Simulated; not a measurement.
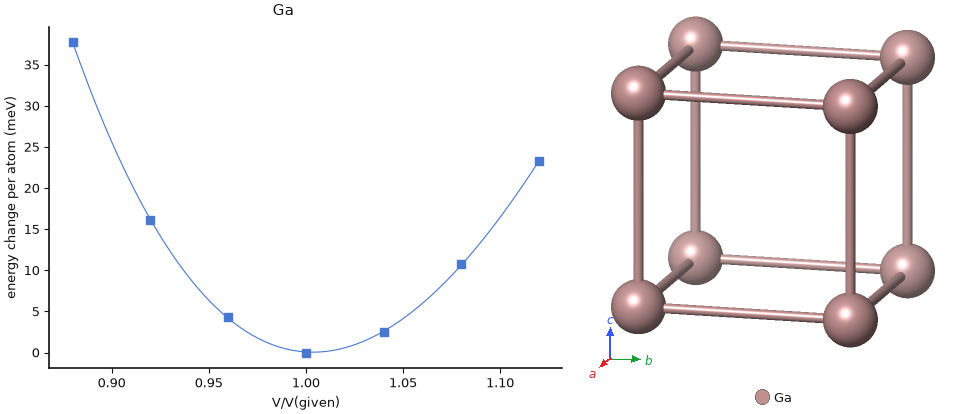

The figure shows the energy change per atom against V/V(given) for Ga, space group Pm-3m (No. 221). The conventional cell is drawn beside the plot.

Starting cell:
```
CELL_PARAMETERS angstrom
2.83092 0.00000 0.00000
0.00000 2.83092 0.00000
0.00000 0.00000 2.83092
ATOMIC_POSITIONS crystal
Ga 0.00000 0.00000 0.00000
```

Method: plane-wave DFT, scalar-relativistic PAW made under PBE with cores redone for the functional, no dispersion; the given relaxed cell is scaled uniformly, energy at zero smearing counts from the unscaled cell, pressure at the given Fermi-Dirac smearing is positive in compression. Level: BLYP, no spin polarisation.

- wave cutoff: 420 eV
- smearing width: 0.1 eV
- k mesh: 13×13×13

V(given) is 22.69 Å³/atom.

This calculation gives: equilibrium volume 22.77 Å³/atom and bulk modulus 28.7 GPa.

Now the level changes from BLYP to RPBE, each curve being scaled from that level's own relaxed cell. How do these quantities change?

The equilibrium volume falls from 22.77 to 20.89 Å³/atom (−8.3 %) and the bulk modulus rises from 28.7 to 39.8 GPa (+39 %).

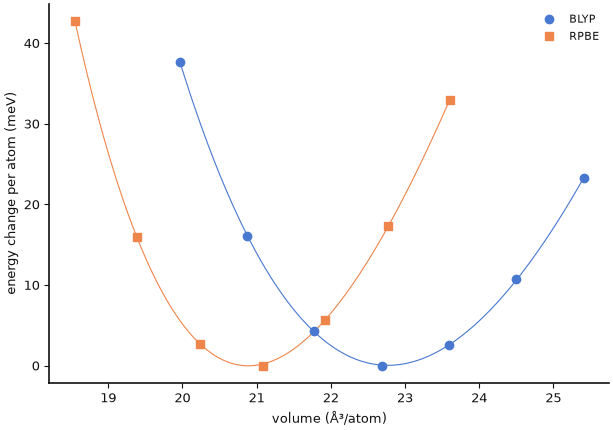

The two results together.

V0 and the bulk modulus come from third-order Birch–Murnaghan fits.

Wall times: RPBE equation of state (7 runs), 1 to 1.5 s each on 2 threads of Arm Neoverse N1; BLYP equation of state (7 runs), 1.2 to 1.8 s each on 2 threads (processor not recorded). Each time covers all that its run computed. Some hosts were shared with other jobs. The program was a development build.
